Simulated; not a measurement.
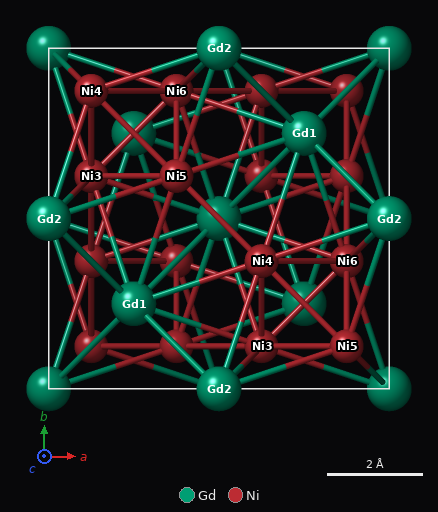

Starting structure of crystalline GdNi$_{2}$ (a generated structure, set up in Fd-3m). Style: ball-and-stick. Shown: the conventional cell (4 times the calculation's cell), along the c axis. Lengths and directions refer to the drawn axes.

These are results of an electronic-structure code, DFT r2SCAN, scalar-relativistic, plane waves, PAW, not measurements.

Input
```yaml
crystal:
  lattice:
    - [0.0, 3.5944438047, 3.5944438047]
    - [3.5944438047, 0.0, 3.5944438047]
    - [3.5944438047, 3.5944438047, 0.0]
  atoms:
    - { symbol: Gd, position: [0.75, 0.75, 0.75], spin: 7.93 }
    - { symbol: Gd, position: [0.5, 0.5, 0.5], spin: 7.93 }
    - { symbol: Ni, position: [0.125, 0.125, 0.125], spin: -0.23 }
    - { symbol: Ni, position: [0.625, 0.125, 0.125], spin: -0.23 }
    - { symbol: Ni, position: [0.125, 0.625, 0.125], spin: -0.23 }
    - { symbol: Ni, position: [0.125, 0.125, 0.625], spin: -0.23 }
basis:
  ecutwfc: 500
kpoints:
  mp_grid: { grid: [8, 8, 8] }
hamiltonian:
  xc: r2scan
scf:
  occupations: { method: gaussian, width: 0.05 }
  lower_state_search: "off"
output:
  forces: true
  stress: true
  eigenvalues: true
  populations: true
  hubbard: { sites: [{ species: Gd, l: f }] }
magnetization:
  spin_polarized: true
relax:
  adjacent_minimum: "off"
  f_tol: 0.01
  max_steps: 50
  cell: { stress_tol: 0.1 }
```

Command:
```bash
dft run input.yaml --threads 8 --pin off --max-ram 14336MiB --backend cpu --events-out ev --progress --plain --runs-dir out
```

Q: What does the optimiser find from here?

A: Over 2 accepted moves (3 points after the start) the energy falls by 1.9 meV per atom. All forces vanish by symmetry, so only the cell relaxes. Pressure: −2.16 GPa at the start and −0.02 GPa at the end. The SCF was repeated once at an unchanged geometry on a basis and grid sized afresh for the cell, which shifted the energy by 0.2 meV per atom at most. No atom moves by more than 0.005 Å relative to the cell. Cell: a = b = c 7.189 → 7.146 Å (−0.6 %). Volume −1.8 %. Near-neighbour distances that change, for instance: Gd1–Gd2 3.113 → 3.094 Å, Gd1–Ni3 2.980 → 2.963 Å, Ni3–Ni4 2.542 → 2.527 Å. The space group stays Fd-3m (No. 227). Cost: 44 s on 8 threads of Intel(R) Xeon(R) Platinum 8259CL CPU @ 2.50GHz (Skylake/Cascade Lake), with other jobs on the host, peak memory 1.3 GiB.

History of the run:

```json
{"step": "0", "E − E(0), meV/atom": "0.00", "pressure, GPa": "-2.16", "volume, Å³/atom": "15.480", "note": ""}
{"step": "1", "E − E(0), meV/atom": "-2.14", "pressure, GPa": "0.28", "volume, Å³/atom": "15.171", "note": ""}
{"step": "2", "E − E(0), meV/atom": "-2.13", "pressure, GPa": "-0.01", "volume, Å³/atom": "15.206", "note": ""}
{"step": "3", "E − E(0), meV/atom": "-1.91", "pressure, GPa": "-0.02", "volume, Å³/atom": "15.206", "note": "same geometry, new basis"}
```

Final geometry:

```
CELL_PARAMETERS angstrom
0.00000 3.57313 3.57313
3.57313 0.00000 3.57313
3.57313 3.57313 0.00000
ATOMIC_POSITIONS crystal
Gd 0.75000 0.75000 0.75000
Gd 0.50000 0.50000 0.50000
Ni 0.12500 0.12500 0.12500
Ni 0.62500 0.12500 0.12500
Ni 0.12500 0.62500 0.12500
Ni 0.12500 0.12500 0.62500
```
